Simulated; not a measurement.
## Geometry relaxation, with input and output: B (part 2 of 2)

B (I4₁/amd, 2 atoms in the cell); DFT, PBE, PAW with the program's default frozen-core files, scalar-relativistic, no spin polarisation; cutoff 420 eV, 21×21×21 k-mesh, Fermi–Dirac smearing of 0.05 eV. Its volume is 0.80 times that of the source entry. It belongs to a series of runs on one base structure; here: shape and atoms relaxed at 0.8 of the volume.

**The program's output, continued**
```
relax step   6: F+E_penalty+E_count = -309.68168353 eV  Δ(F+E_penalty+E_count) = -1.285e-3 eV  max|allowed force component| = 3.469e-18 eV/Å  Δτ_max = 0.0000 Å  P = +27.914 GPa  Ω = 12.783 Å³  fix = [volume]  reactions: volume +27.914 GPa  stress off target by 4.91e-1 GPa on what of the cell is left free  SCF on the basis re-selected at this cell (its energy is not comparable with the rows above)  (8 SCF iters)
basis re-selected at this cell: Δ(F+E_penalty+E_count) = -1.285e-3 eV, ΔP = +0.123 GPa vs the last step (what re-selecting the basis moved, of the pressure what is left beyond the Pulay correction that the steps carried, after the strain that the cell walked since its last selection, with what the two solves' SCF thresholds leave and, on support functions, any second-order correction that the steps lacked; it is no measure of the basis error at this ecutwfc). The dense FFT grid was sized anew with the basis: this SCF ran on 15×20×20 points, the steps before it on 15×24×24, so part of this shift can come from that change (see relax.cell in the input reference). This SCF's stress stands 4.91e-1 GPa from its target on what of the cell is left free (relax.cell.stress_tol is 1.10e-1 GPa) and its largest allowed force component is 3.47e-18 eV/Å (relax.f_tol is 5.00e-3 eV/Å): not within both, so this SCF does not close the relaxation
iter 1 solved again at ethr=5.90e-8 eV; its pass at ethr=3.10e-3 eV (dr2=3.54e-6 eV) is discarded
SCF iter   1: F=—  HF=-309.681698 eV  |F-HF|=—  |Δ(HF+E_count)|=         —  Δρ=2.24e-4  dr2=3.84e-6  ethr=5.90e-8  ⟨swp⟩=1.6  Hψ=41973  notcnv=0
preconditioner: auto → none  [metal: Δε(μ)=0.017 eV  Ē_g=15.154 eV  σ=0.050 eV  W_gap=0.08  n_scr=4 (ndim 8)  ℏωp=25.4 eV  f_vac=0.000  D(μ)=0.36/eV (n_scr^D=4)]
SCF iter   2: F=—  HF=-309.681695 eV  |F-HF|=—  |Δ(HF+E_count)|=   2.77e-6  Δρ=8.95e-5  dr2=5.79e-7  ethr=5.90e-8  ⟨swp⟩=1.0  Hψ=5090  notcnv=0
iter 3 did not close the SCF: its close was put off for the readings that it lacked (scf_convergence_deferred on its scf_iter line)
SCF iter   3: F=-309.681695 eV  HF=-309.681695 eV  |F-HF|=1.05e-10  |Δ(HF+E_count)|=   2.17e-7  Δρ=3.04e-6  dr2=3.41e-10  ethr=9.64e-9  ⟨swp⟩=1.6  Hψ=6361  notcnv=0
iter 4 did not close the SCF: its close was put off for the readings that it lacked (scf_convergence_deferred on its scf_iter line)
SCF iter   4: F=-309.681695 eV  HF=-309.681695 eV  |F-HF|=2.10e-12  |Δ(HF+E_count)|=  3.78e-10  Δρ=2.61e-7  dr2=2.26e-12  ethr=5.69e-12  ⟨swp⟩=1.7  Hψ=6173  notcnv=0
iter 5 did not close the SCF: its close was put off for the readings that it lacked (scf_convergence_deferred on its scf_iter line)
SCF iter   5: F=-309.681695 eV  HF=-309.681695 eV  |F-HF|=5.68e-14  |Δ(HF+E_count)|=  2.27e-12  Δρ=2.92e-8  dr2=6.35e-14  ethr=1.00e-12  ⟨swp⟩=1.0  Hψ=5082  notcnv=0
iter 6 did not close the SCF: its close was put off for the readings that it lacked (scf_convergence_deferred on its scf_iter line)
SCF iter   6: F=-309.681695 eV  HF=-309.681695 eV  |F-HF|=0.00e0  |Δ(HF+E_count)|=  5.68e-14  Δρ=1.28e-9  dr2=5.82e-17  ethr=1.00e-12  ⟨swp⟩=1.0  Hψ=5082  notcnv=0
SCF iter   7: F=-309.681695 eV  HF=-309.681695 eV  |F-HF|=1.14e-13  |Δ(HF+E_count)|=  5.68e-14  Δρ=1.36e-10  dr2=9.34e-19  ethr=1.00e-12  ⟨swp⟩=1.0  Hψ=12342  notcnv=0
SCF 7 converged in 7 iterations: F = -309.681695 eV  dr2 = 9.34e-19
relax step   7: F+E_penalty+E_count = -309.68169461 eV  Δ(F+E_penalty+E_count) = -1.108e-5 eV  max|allowed force component| = 1.735e-18 eV/Å  Δτ_max = 0.0000 Å  P = +27.730 GPa  Ω = 12.783 Å³  energy of the carried Pulay correction = -2.505e-6 eV  fix = [volume]  reactions: volume +27.730 GPa  (7 SCF iters, dr2 threshold 2.00e-7 eV, accepted)
iter 1 solved again at ethr=2.45e-9 eV; its pass at ethr=3.10e-3 eV (dr2=1.47e-7 eV) is discarded
SCF iter   1: F=—  HF=-309.681699 eV  |F-HF|=—  |Δ(HF+E_count)|=         —  Δρ=2.63e-6  dr2=9.15e-11  ethr=2.45e-9  ⟨swp⟩=3.0  Hψ=51315  notcnv=0
iter 2 did not close the SCF: its close was put off for the readings that it lacked (scf_convergence_deferred on its scf_iter line)
SCF iter   2: F=-309.681697 eV  HF=-309.681697 eV  |F-HF|=7.39e-11  |Δ(HF+E_count)|=   1.55e-6  Δρ=1.23e-6  dr2=1.86e-11  ethr=1.53e-12  ⟨swp⟩=2.1  Hψ=7456  notcnv=0
iter 3 did not close the SCF: its close was put off for the readings that it lacked (scf_convergence_deferred on its scf_iter line)
SCF iter   3: F=-309.681697 eV  HF=-309.681697 eV  |F-HF|=2.05e-12  |Δ(HF+E_count)|=  7.32e-11  Δρ=1.94e-7  dr2=5.75e-13  ethr=1.00e-12  ⟨swp⟩=1.0  Hψ=5082  notcnv=0
iter 4 did not close the SCF: its close was put off for the readings that it lacked (scf_convergence_deferred on its scf_iter line)
SCF iter   4: F=-309.681697 eV  HF=-309.681697 eV  |F-HF|=1.14e-13  |Δ(HF+E_count)|=  1.82e-12  Δρ=4.11e-8  dr2=5.64e-14  ethr=1.00e-12  ⟨swp⟩=1.0  Hψ=5082  notcnv=0
iter 5 did not close the SCF: its close was put off for the readings that it lacked (scf_convergence_deferred on its scf_iter line)
SCF iter   5: F=-309.681697 eV  HF=-309.681697 eV  |F-HF|=5.68e-14  |Δ(HF+E_count)|=    0.00e0  Δρ=1.55e-8  dr2=7.84e-15  ethr=1.00e-12  ⟨swp⟩=1.0  Hψ=5082  notcnv=0
SCF iter   6: F=-309.681697 eV  HF=-309.681697 eV  |F-HF|=5.68e-14  |Δ(HF+E_count)|=  5.68e-14  Δρ=2.94e-9  dr2=2.76e-16  ethr=1.00e-12  ⟨swp⟩=1.0  Hψ=12350  notcnv=0
SCF 8 converged in 6 iterations: F = -309.681697 eV  dr2 = 2.76e-16
relax step   8: F+E_penalty+E_count = -309.68169698 eV  Δ(F+E_penalty+E_count) = -2.370e-6 eV  max|allowed force component| = 6.939e-18 eV/Å  Δτ_max = 0.0000 Å  P = +27.731 GPa  Ω = 12.783 Å³  fix = [volume]  reactions: volume +27.731 GPa  stress off target by 1.02e-2 GPa on what of the cell is left free  SCF on the basis re-selected at this cell (its energy is not comparable with the rows above)  (6 SCF iters)
```

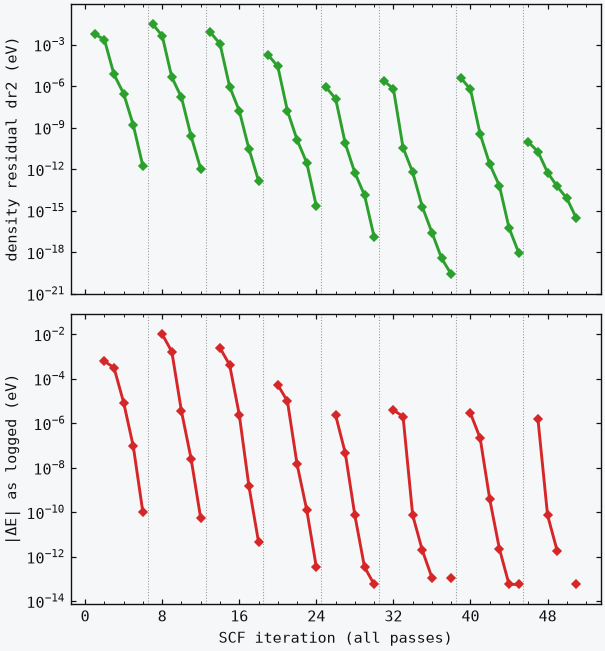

**Figure 1.** Convergence of the self-consistent field: density residual dr2 and size of the energy change against the SCF iteration. The dotted lines part the SCF passes of the relaxation: geometry steps, rejected trials and re-solves on a re-selected basis. The 8 passes take 6 to 8 iterations each, 51 in all.

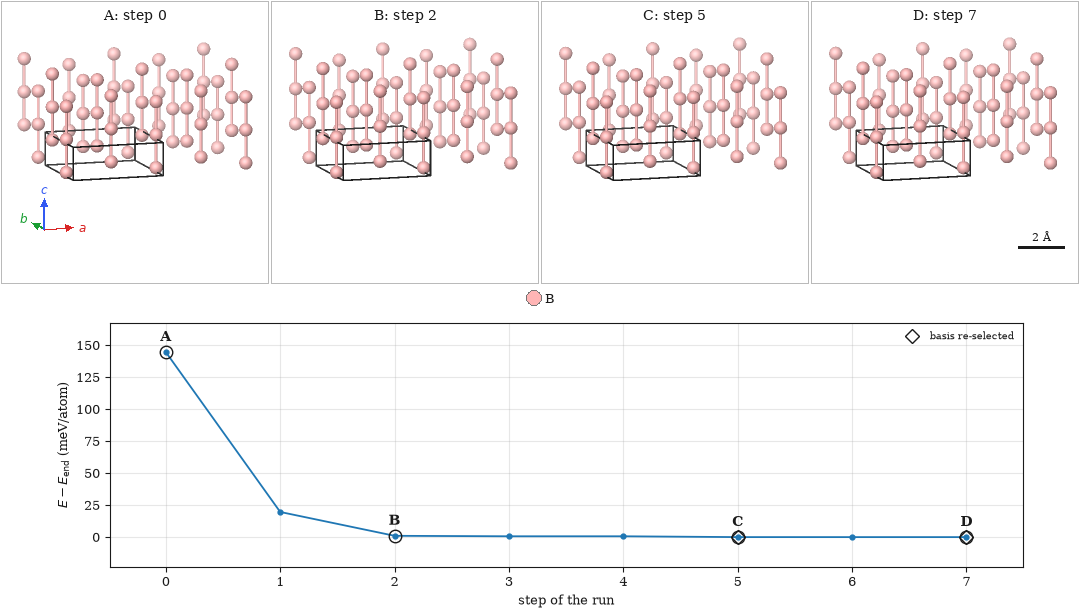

**Figure 2.** Frames of the relaxation (ball-and-stick view of the cell 2 times as large as that of the calculation, set on its symmetry axes, repeated 2 × 2 × 3, seen slightly off an axis) above the curves, on which the letters mark them (the first geometry is step 0 here and step 1 in the log).

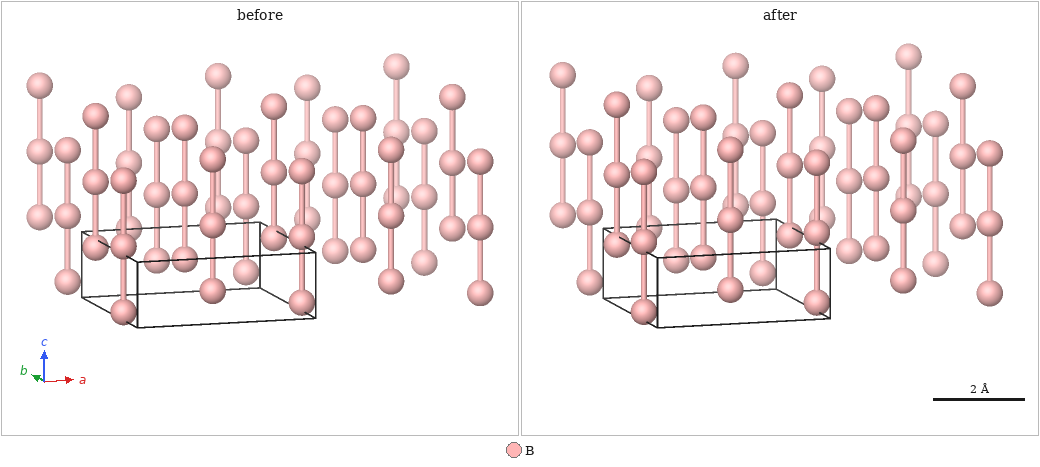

**Figure 3.** Before (left) and after (right) the relaxation, at one scale (ball-and-stick view of the cell 2 times as large as that of the calculation, set on its symmetry axes, repeated 2 × 2 × 3, seen slightly off an axis). The energy falls by 145 meV per atom in 5 geometry steps. All forces vanish by symmetry, so only the cell relaxes. The pressure goes from 59.09 to 27.73 GPa. No atom moves by more than 0.005 Å relative to the cell. The drawn cell changes at constant volume: a = b 4.153 → 4.027 Å (−3.1 %), c 1.482 → 1.577 Å (+6.4 %). Distances before and after: B1–B1 1.482 → 1.577 Å. The space group stays I4_1/amd (No. 141). The energy change given includes the shifts at the re-selections in mid-walk, which come without any move. A last SCF at the same geometry on a re-selected plane-wave basis shifts the energy by next to nothing (0.0 meV per atom). (Atoms are counted from 1 in the order of the input.)

```
basis re-selected at this cell: Δ(F+E_penalty+E_count) = -2.370e-6 eV, ΔP = +0.000 GPa vs the last step (what re-selecting the basis moved, of the pressure what is left beyond the Pulay correction that the steps carried, after the strain that the cell walked since its last selection, with what the two solves' SCF thresholds leave and, on support functions, any second-order correction that the steps lacked; it is no measure of the basis error at this ecutwfc). This SCF's stress stands 1.02e-2 GPa from its target on what of the cell is left free (relax.cell.stress_tol is 1.10e-1 GPa) and its largest allowed force component is 6.94e-18 eV/Å (relax.f_tol is 5.00e-3 eV/Å): within both
SCF converged after 6 iterations
Free energy (F): -309.681697 eV
Harris-Foulkes:  -309.681697 eV  (|F-HF|=5.68e-14)
Internal energy: -309.678736 eV  (E = F + TS)
E sigma→0 (E₀):  -309.680217 eV
Entropy (-TS):   -0.002961 eV (-1.480 meV/atom)
Fermi energy:    12.363173 eV
--- Per-component energies (eV) ---
  E_band       = 28.469392
  E_kinetic    = 99.684006
  E_local      = -21.598597  (includes V_loc(G=0)·N_el)
  E_nonlocal   = 24.680876
  E_hartree    = 4.247333
  E_xc         = -65.037456
  E_vxc        = -77.310581  (∫ρ·V_xc dr)
  E_paw        = -157.336470  (= ΣΔE_a)
  E_vpaw       = -5.480973  (= ΣTr[D̂ρ^β])
  E_aug_tail   = -0.000005  (compensation charges beyond the density's cutoff)
  E_ewald      = -194.318423
  E_smearing   = -0.002961  (= −TS)
  E_closure    = 0.000000  (closes the sum)
  Σ components = -309.681697   (vs F -309.681697, Δ=0.00e0)
--- Forces (eV/Å), atoms counted from 1 ---
  atom   1  B      0.00000000     0.00000000     0.00000000
  atom   2  B      0.00000000    -0.00000000     0.00000000
  max |Σ_I F_I| component: 0.00e0 eV/Å
--- Stress (GPa, compression-positive) ---
       27.725711       0.000000       0.000000
        0.000000      27.725711       0.000000
        0.000000       0.000000      27.740953
  P = ⅓ Tr σ = 27.7308 GPa (277.308 kbar)
--- Relaxed structure (6 steps of the walk, 6 accepted, 2 SCFs on fresh bases) ---
  F+E_penalty+E_count = -309.68169698 eV   max|allowed force component| = 6.939e-18 eV/Å   (the final SCF, on the basis selected at the relaxed cell)
  cell:  # Å, volume = 12.7829 Å³
    - [-2.0132566830205674, 2.0132566830205674, 0.7884444633132035]
    - [2.0132566830205674, -2.0132566830205674, 0.7884444633132035]
    - [2.0132566830205674, 2.0132566830205674, -0.7884444633132035]
  atoms:
    - { symbol: B, position: [-0.37500000000000006, -0.12499999999999997, -0.25000000000000006] }
    - { symbol: B, position: [0.37500000000000006, 0.12499999999999997, 0.25000000000000006] }
```

**Trajectory as extended XYZ (Å, eV, eV/Å), 8 frames, from step=1 to step=8**
```
2
Lattice="-2.0766 2.0766 0.7411 2.0766 -2.0766 0.7411 2.0766 2.0766 -0.7411" Properties=species:S:1:pos:R:3:forces:R:3 step=1 energy=-309.39249 pressure_GPa=59.09
B     0.0000   -1.0383   -0.1853    0.0000   0.0000   0.0000
B     0.0000    1.0383    0.1853    0.0000   0.0000   0.0000
2
Lattice="-2.0370 2.0370 0.7701 2.0370 -2.0370 0.7701 2.0370 2.0370 -0.7701" Properties=species:S:1:pos:R:3:forces:R:3 step=2 energy=-309.64237 pressure_GPa=38.24
B     0.0000   -1.0185   -0.1925    0.0000   0.0000   0.0000
B     0.0000    1.0185    0.1925    0.0000   0.0000   0.0000
2
Lattice="-2.0170 2.0170 0.7855 2.0170 -2.0170 0.7855 2.0170 2.0170 -0.7855" Properties=species:S:1:pos:R:3:forces:R:3 step=3 energy=-309.67966 pressure_GPa=29.17
B     0.0000   -1.0085   -0.1964    0.0000   0.0000   0.0000
B     0.0000    1.0085    0.1964    0.0000   0.0000   0.0000
2
Lattice="-2.0139 2.0139 0.7879 2.0139 -2.0139 0.7879 2.0139 2.0139 -0.7879" Properties=species:S:1:pos:R:3:forces:R:3 step=4 energy=-309.68039 pressure_GPa=27.88
B     0.0000   -1.0070   -0.1970    0.0000   0.0000   0.0000
B     0.0000    1.0070    0.1970    0.0000   0.0000   0.0000
2
Lattice="-2.0137 2.0137 0.7881 2.0137 -2.0137 0.7881 2.0137 2.0137 -0.7881" Properties=species:S:1:pos:R:3:forces:R:3 step=5 energy=-309.68040 pressure_GPa=27.79
B     0.0000   -1.0069   -0.1970    0.0000   0.0000   0.0000
B     0.0000    1.0069    0.1970    0.0000   0.0000   0.0000
2
Lattice="-2.0137 2.0137 0.7881 2.0137 -2.0137 0.7881 2.0137 2.0137 -0.7881" Properties=species:S:1:pos:R:3:forces:R:3 step=6 energy=-309.68168 pressure_GPa=27.91
B     0.0000   -1.0069   -0.1970    0.0000   0.0000   0.0000
B     0.0000    1.0069    0.1970    0.0000   0.0000   0.0000
2
Lattice="-2.0133 2.0133 0.7884 2.0133 -2.0133 0.7884 2.0133 2.0133 -0.7884" Properties=species:S:1:pos:R:3:forces:R:3 step=7 energy=-309.68169 pressure_GPa=27.73
B     0.0000   -1.0066   -0.1971    0.0000   0.0000   0.0000
B     0.0000    1.0066    0.1971    0.0000   0.0000   0.0000
2
Lattice="-2.0133 2.0133 0.7884 2.0133 -2.0133 0.7884 2.0133 2.0133 -0.7884" Properties=species:S:1:pos:R:3:forces:R:3 step=8 energy=-309.68170 pressure_GPa=27.73
B     0.0000   -1.0066   -0.1971    0.0000   0.0000   0.0000
B     0.0000    1.0066    0.1971    0.0000   0.0000   0.0000
```

This output came from the following input.

**Input**
```yaml
crystal:
  lattice:
    - [-2.0766081428, 2.0766081428, 0.7410718238]
    - [2.0766081428, -2.0766081428, 0.7410718238]
    - [2.0766081428, 2.0766081428, -0.7410718238]
  atoms:
    - { symbol: B, position: [-0.375, -0.125, -0.25] }
    - { symbol: B, position: [0.375, 0.125, 0.25] }
kpoints:
  mp_grid: { grid: [21, 21, 21] }
scf:
  occupations: { method: fermi_dirac, width: 0.05 }
hamiltonian:
  xc: pbe
  pseudopotentials: { kind: paw }
output:
  forces: true
  stress: true
relax:
  f_tol: 0.005
  max_steps: 30
  cell: { stress_tol: 0.11, fix: [volume] }
```

Run as:
```bash
dft run input.yaml --threads 1 --pin off --max-ram 2048MiB --backend cpu --events-out ev --progress --plain --runs-dir out
```

**Results in brief**

| quantity | value |
| --- | --- |
| outcome | converged |
| space group (tolerance 0.01 Å) | I4₁/amd (141) |
| electrons treated | 6 |
| free energy | −309.6817 eV |
| Fermi energy | 12.363 eV |
| pressure | 27.73 GPa |
| final volume | 12.78 Å³ |
| largest force (length of the vector) at the end | under 0.001 eV/Å |
| final cell | a = 2.954 Å, b = 2.954 Å, c = 2.954 Å, α = 94.08°, β = 94.08°, γ = 149.04° |
| hardware | 1 thread of AMD EPYC (Zen 4), 64 GiB of memory available, shared host |
| wall time | 20 s |
| peak memory | 0.44 GiB |

The cell is under a pressure of 28 GPa at this level, so it is not at its volume of zero pressure.
